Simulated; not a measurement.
Structure (in its standard cell), the input geometry of an electronic-structure calculation (not necessarily at equilibrium); the starting structure was generated, so it need not be a known form of this composition:

```xyz
4
Lattice="4.3356 0.0000 0.0000 -2.1678 3.7548 0.0000 0.0000 0.0000 14.1927" Properties=species:S:1:pos:R:3 pbc="T T T"
Sr    0.0000    0.0000    0.0000
Sr    0.0000    0.0000    7.0964
Sr    0.0000    2.5032    3.5482
Sr    2.1678    1.2516   10.6445
```

Question: What does the kinematic electron diffraction pattern along [421] look like at 100 kV (B = 0.5 Å²)?

Answer: The spots form a centred rectangular net with both shortest vectors at d = 3.32 Å, 80.1° apart. They are 0 1 -2 and -1 1 2. The pattern has symmetry 2mm. Reflections such as 1 1 -6, 2 -1 -6, 3 -3 -6 are allowed by the space group alone, but for these atoms absent or too weak to see.

Strongest reflections with d > 1.02 Å, one of each family (|F|² from tabulated Gaussian fits of the electron scattering factors, times a small damping for the curvature of the Ewald sphere):

```csv
hkl,d (Å),I (strongest = 100)
1 -1 -2,3.319,100
1 -2 0,2.168,79
2 -3 -2,1.392,16
2 -4 0,1.084,14
1 0 -4,2.579,7
2 -2 -4,1.659,3
```

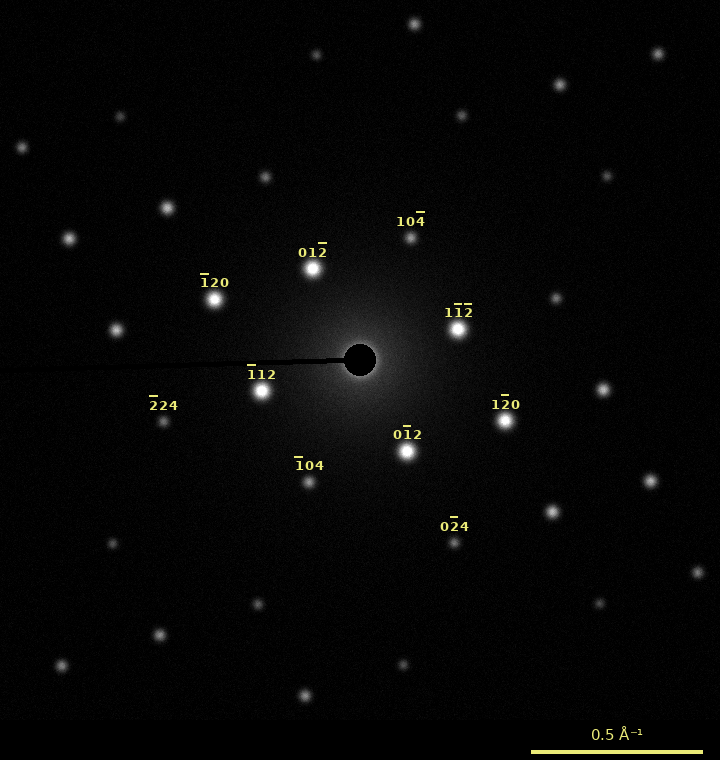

Calculated pattern, seen from the source side with [421] pointing towards the source.

Time and hardware: the run behind this (4 atoms in its input) took 5.2 s on 2 threads of Arm Neoverse V1. The host was shared, so the time is rough. The program was a development build.
